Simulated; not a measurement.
## Electronic structure of RbNbF₆ in real space

```cif
data_structure
_symmetry_space_group_name_H-M 'P 1'
_symmetry_Int_Tables_number 1
_cell_length_a 7.8618
_cell_length_b 7.8618
_cell_length_c 8.1577
_cell_angle_alpha 90.000
_cell_angle_beta 90.000
_cell_angle_gamma 120.000
_cell_volume 436.66
loop_
_atom_site_label
_atom_site_type_symbol
_atom_site_fract_x
_atom_site_fract_y
_atom_site_fract_z
_atom_site_occupancy
Rb1 Rb 0.00000 0.00000 0.00000 1
Rb2 Rb 0.66667 0.33333 0.33333 1
Rb3 Rb 0.33333 0.66667 0.66667 1
F1 F 0.17610 0.72510 0.03190 1
F2 F 0.84277 0.05843 0.36523 1
F3 F 0.50943 0.39177 0.69857 1
F4 F 0.27490 0.45100 0.03190 1
F5 F 0.94157 0.78433 0.36523 1
F6 F 0.60823 0.11767 0.69857 1
F7 F 0.54900 0.82390 0.03190 1
F8 F 0.21567 0.15723 0.36523 1
F9 F 0.88233 0.49057 0.69857 1
F10 F 0.49057 0.60823 0.30143 1
F11 F 0.15723 0.94157 0.63477 1
F12 F 0.82390 0.27490 0.96810 1
F13 F 0.39177 0.88233 0.30143 1
F14 F 0.05843 0.21567 0.63477 1
F15 F 0.72510 0.54900 0.96810 1
F16 F 0.11767 0.50943 0.30143 1
F17 F 0.78433 0.84277 0.63477 1
F18 F 0.45100 0.17610 0.96810 1
Nb1 Nb 0.33333 0.66667 0.16667 1
Nb2 Nb 0.00000 0.00000 0.50000 1
Nb3 Nb 0.66667 0.33333 0.83333 1
```

Space group R-3; built by placing these elements on a known structure type; not relaxed (largest force 1.1 eV/Å); computed pressure about 3 GPa in this cell.

These are results of an electronic-structure code, DFT, PAW plane waves, r2SCAN, not measurements.

Core electrons are frozen (PAW), and the valence fields are smoothed inside the atomic spheres.

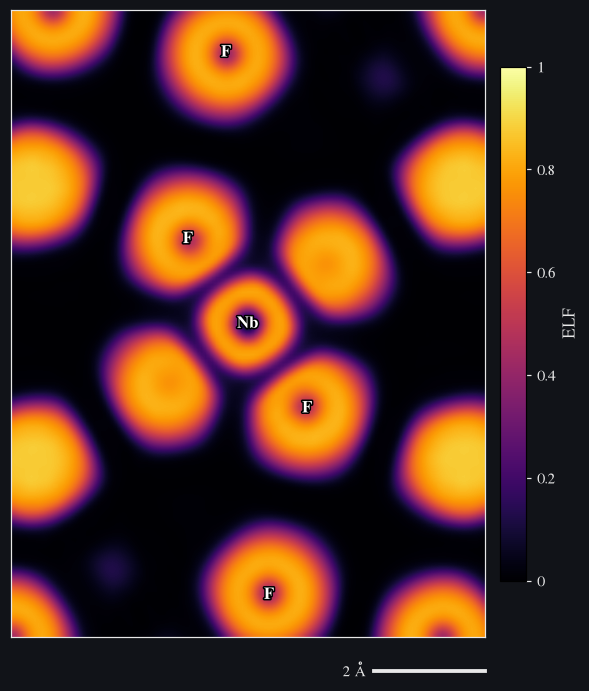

Figure 1. Electron localisation function on the (101̄) plane of the conventional cell.

Question: Describe what can be read from this map.

Answer: Atoms in the plane: F and Nb. Atoms just off the plane (Rb, 0.9 Å away and F, 0.4 Å away) can leave unmarked features too. Nb–F (1.88 Å): the ELF peaks at about 0.80 in the valence shell of F, 0.5 Å from its nucleus, and drops to about 0.20 between the two atoms: no localised pair shows between them. The features right at Nb lie inside the PAW spheres, where the map follows smoothed inner orbitals and isn't to be read closely.

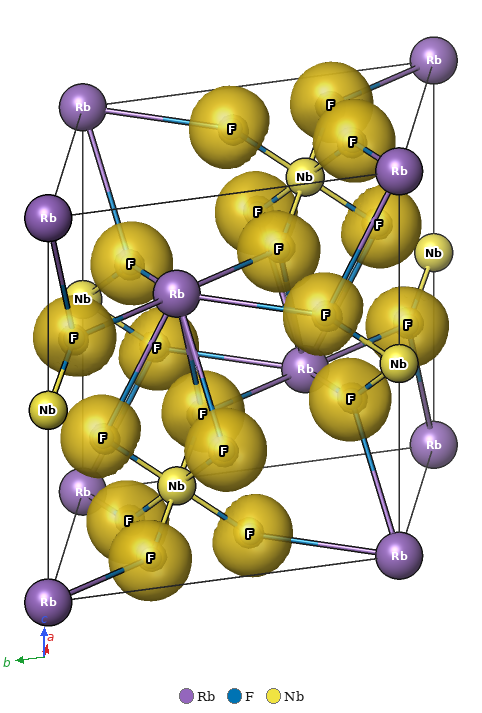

Figure 2. Isosurface of the ELF at 0.7 (yellow), seen at an oblique angle. Core shells are left out. Sticks mark near contacts.

Question: Where are the electrons localised?

Answer: At this value the surface marks out 18 regions wrapped around F (the valence shell of each), counted in one cell of 24 atoms. Any copies at cell faces, edges or corners count once.


Nb–F (1.87 Å): the ELF peaks at about 0.80 in the valence shell of F, 0.5 Å from its nucleus, and drops to about 0.20 between the two atoms; no shared electron pair shows on this line. Rb–F (3.11 Å): the ELF is about 0 at the midpoint: an ionic contact with no shared pair.

Question: How much charge does the calculation move between the atoms?

Answer: Electrons move from Rb and Nb towards F. Bader charges: Rb +0.95, F −0.69 and Nb +3.18 e.

Question: Does the calculation make it a metal, or give it a gap?

Answer: It is gapped, with a Kohn–Sham gap of 6.6 eV at the computed k-points, an upper bound to the gap of this method.

Run time: the run behind this (8 atoms in its input) took 57 s of wall time on one thread (processor not recorded). The program was a development build.
